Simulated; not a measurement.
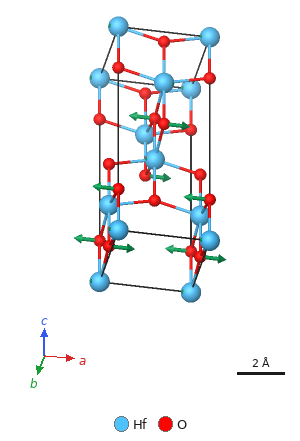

One vibrational mode of solid HfO2 (a generated structure) at the zone centre. Displacements are drawn as green arrows; their common scale and sign are arbitrary. Style: ball-and-stick. Shown: the conventional cell (2 times the calculation's cell), from a free direction. Lengths and directions refer to the drawn axes.

Theory: DFT PBE, scalar-relativistic, plane waves, PAW. (plane-wave cutoff 420 eV; k-point mesh 8 × 8 × 8; occupations fixed; no spin polarisation)

Frequencies are those without the non-analytic (LO–TO) term.

> Give the symmetry, activity and frequency of this mode.

This is the E_g mode (doubly degenerate; one member of the set is drawn) at 162 cm⁻¹, optical level 2 of 10, counted from below, Raman-active by symmetry. All motion is along a; atoms of one kind move against one another, with no net shift of any sublattice; it mainly bends the Hf–O bonds; the kinetic energy is shared as O 92 %, Hf 8 %.

The PBE phonon run behind this took 9.5 min on 4 threads of Arm Neoverse V1, with a peak memory of 4 GiB. The command was `dft run input.yaml --threads 4 --pin off --max-ram 8192MiB --backend cpu --events-out ev --progress --plain --runs-dir out`. The host was shared, and the program was a development build.
